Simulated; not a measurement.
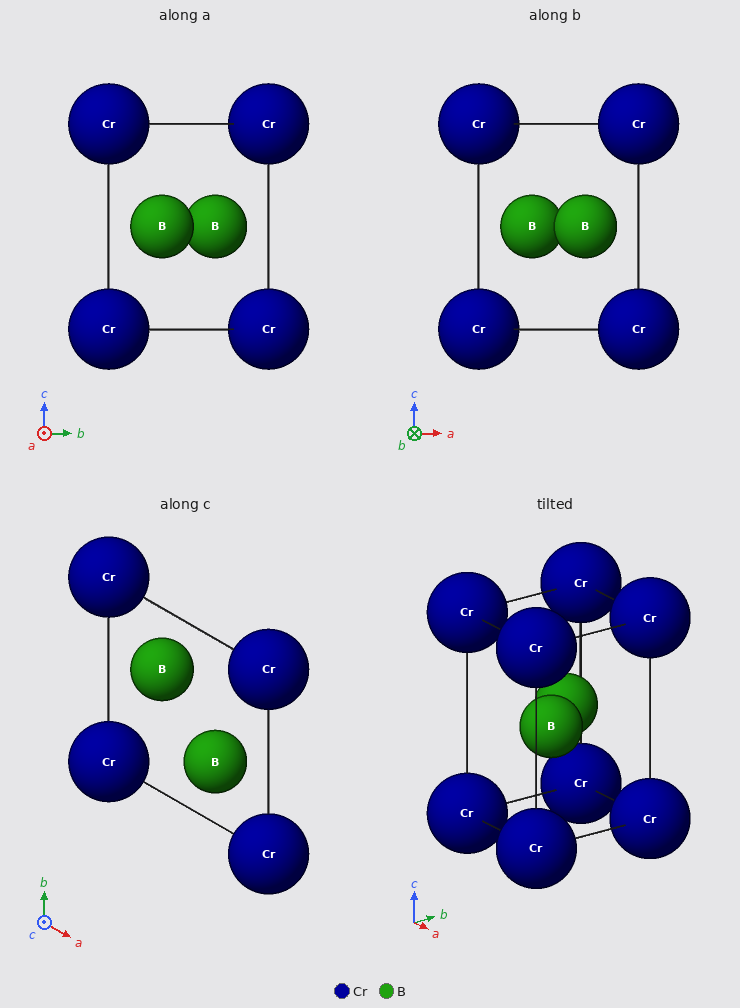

Spheres-only representation of a periodic structure, projected along the a axis, along the b axis, along the c axis and slightly off an axis. The conventional unit cell is outlined; an atom on or near a face, edge or corner is repeated at each equivalent position.

Lattice parameters: a = 2.9592 Å, b = 2.9592 Å, c = 3.2911 Å, α = 90.000°, β = 90.000°, γ = 120.000°.

> Give the structure in the form of a CIF with its space group and independent sites.

```cif
data_structure
_symmetry_space_group_name_H-M 'P 6/m m m'
_symmetry_Int_Tables_number 191
_cell_length_a 2.9592
_cell_length_b 2.9592
_cell_length_c 3.2911
_cell_angle_alpha 90.000
_cell_angle_beta 90.000
_cell_angle_gamma 120.000
_cell_volume 24.96
loop_
_atom_site_label
_atom_site_type_symbol
_atom_site_symmetry_multiplicity
_atom_site_Wyckoff_symbol
_atom_site_fract_x
_atom_site_fract_y
_atom_site_fract_z
_atom_site_occupancy
Cr1 Cr 1 a 0.0000 0.0000 0.0000 1
B1 B 2 d 0.3333 0.6667 0.5000 1
```

About the cell: it is a generated cell, made by putting these elements into a known structure type (the compound may or may not exist in this form), and it is unrelaxed. An electronic-structure calculation with the program was run on it.

At this level of theory the cell isn't at rest (stretched, at -18 GPa), so its distances can differ from those at equilibrium, the more so the softer the solid.

Run time: the run behind this (3 atoms in its input) took 38 s of wall time on 2 threads (processor not recorded). The program was a development build.
